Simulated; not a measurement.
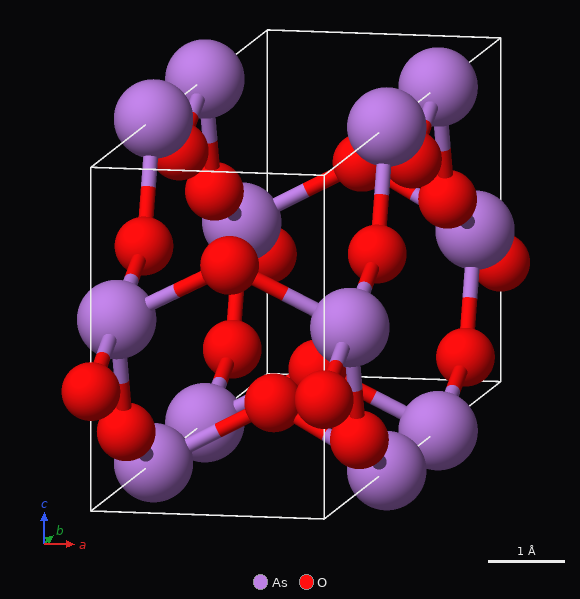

We look at a ball-and-stick model of the crystal slightly off an axis. The parallelepiped is the conventional unit cell. Cell: a = 3.18 Å, b = 11.44 Å, c = 4.64 Å, α = 90.00°, β = 90.00°, γ = 90.00°.

Its origin is a structure type filled with these elements by a generator (whether the compound takes this form wasn't checked). Earlier steps of the study may have refined or changed the cell and positions. It was run through an electronic-structure code as a DFT input.

**Summary of the structure:**

The material is As₂O₅. It is base-centred orthorhombic, space group Amm2 (No. 38). It has 14 atoms to the cell (4 As, 10 O). Each As atom has five O in a distorted trigonal bipyramidal arrangement at about 1.7 to 1.9 Å around it. O bonds to two As in a bent arrangement at about 1.7 to 1.9 Å. The bonds build a three-dimensional framework.

Theory: DFT PBE, scalar-relativistic, plane waves, PAW. Numerical settings: a kinetic-energy cutoff of 420 eV, k-points about 0.25 Å⁻¹ apart, Gaussian smearing of 0.02 eV, no spin polarisation.

**What is the band gap, if any?**

A semiconductor at this level, with a gap of 0.88 eV, indirect.

**Give the Bader charge of each element.**

As +2.69 e; O -1.08 e.

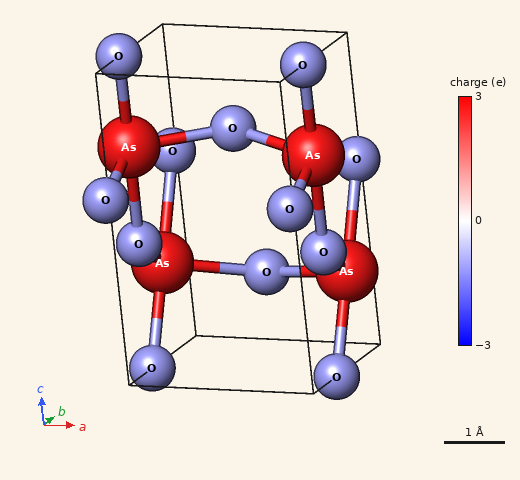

The atoms coloured by those charges. The run's cell of 7 atoms is drawn in a reduced setting, so axes and origin can differ from the first picture.

**Are forces and stress small enough to call this relaxed?**

Yes. All forces vanish to within 0.01 eV/Å. The pressure is 0.0 GPa, close to zero.

The PBE single point behind this (7 atoms in its input) took 3.2 min of wall time on one thread of Arm Neoverse V1, with a peak memory of 0.62 GiB. The command was `dft run input.yaml --threads 1 --pin off --max-ram 2560MiB --backend cpu --events-out ev --progress --plain --runs-dir out`. The host was shared, so the time is rough. The program was a development build.
